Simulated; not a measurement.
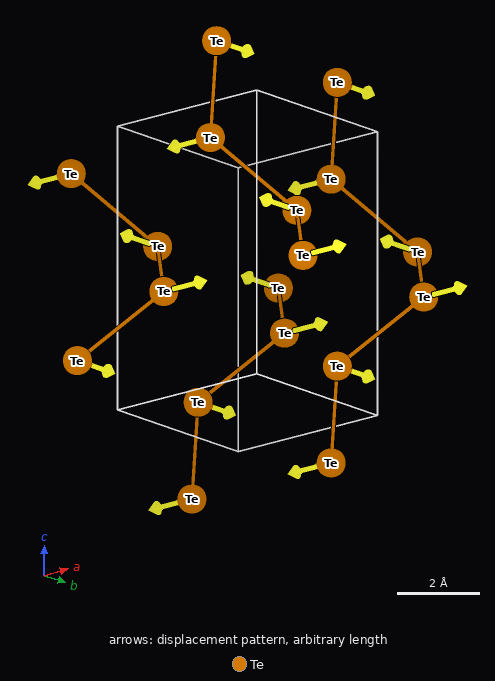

Lattice vibrations of a crystal of Te (a generated structure), space group P4₁22 (No. 91), at the zone centre. The optical levels lie at 48i, 53, 55 (×2), 56, 123, 136, 159 (×2) cm⁻¹. One mode is drawn. Displacements are drawn as yellow arrows; their common scale and sign are arbitrary. A ball-and-stick model of the cell of the calculation, seen from a free direction.

Method: DFT PBE, scalar-relativistic, plane waves, PAW. (plane-wave cutoff 420 eV; k-point mesh 8 × 8 × 6; occupations gaussian; smearing width 0.01 eV; no spin polarisation)

Frequencies are those without the non-analytic (LO–TO) term.

Q: Which of these frequencies is the drawn mode's?

A: The level at 56 cm⁻¹. This is the B₁ mode, optical level 4 of 7, counted from below (1 lower level is imaginary, so the structure is unstable), Raman-active by symmetry. Atoms of one kind move against one another, with no net shift of their sublattice; the Te–Te bond lengths don't change to first order, so for these it is a bending, tilting or sliding motion.

Cost: the PBE phonon run behind this took 51 min on one thread of Arm Neoverse V1, with a peak memory of 2 GiB. The command was `dft run input.yaml --threads 1 --pin off --max-ram 2560MiB --backend cpu --events-out ev --progress --plain --runs-dir out`. The host was shared, and the program was a development build.
